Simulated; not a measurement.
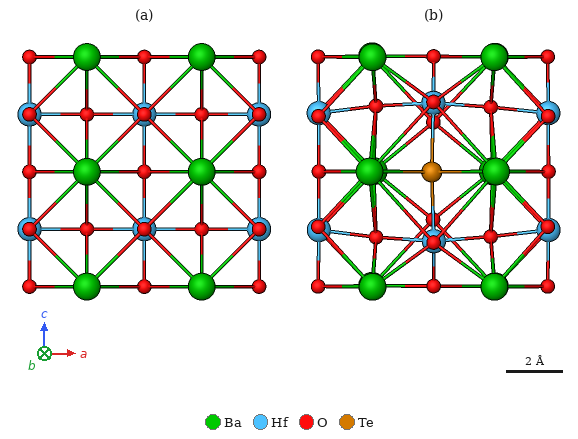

Left: perfect BaHfO3. Right: the same region with one point defect, after relaxing the atoms in a supercell of 40 sites. A ball-and-stick model of the atoms within 6.0 Å of one point, in a slice 5.0 Å thick across the line of sight, seen along the b axis.

Theory: DFT, PBEsol, PAW, plane waves. Set-up: plane-wave cutoff 420 eV; k-point mesh 1 × 1 × 1; mesh shifted by (0.25, 0.25, 0.25); collinear spin. Fermi-Dirac smearing of 0.01 eV. A uniform background neutralises the charged cell. The axes drawn are those of the host's conventional cell.

Which defect is it?

Answer. An oxygen atom is replaced by tellurium.

The charge state of the cell is +1.

What does the relaxation do around it?

Answer. In the host the O atom has 2 Hf at 2.08 Å; the Te atom ends with 2 Hf at 2.51 to 2.52 Å, 2 O at 2.88 to 2.98 Å. Of the host's atoms, an oxygen atom moves furthest from its site, by 1.00 Å. The Te atom itself moves 0.23 Å from where it was put. The cell's net moment is 1.00 μB.

Limits of the set-up: the periodic images lie only 8.3 Å apart, so the values are limited by the cell's size; the cell is charged, on a uniform background, and energies carry no finite-size correction.

The PBEsol relaxation behind this (40 atoms in its input) took 29 s on one NVIDIA GB200 GPU, with 8 threads of Arm Neoverse V2. Launch command: `dft run in.yaml --threads 8 --pin off --max-ram 118750MiB --runs-dir r --events-out ev --progress --plain --backend cuda --devices 0, --max-vram 170GiB`. The machine was shared, and the program was a development build.
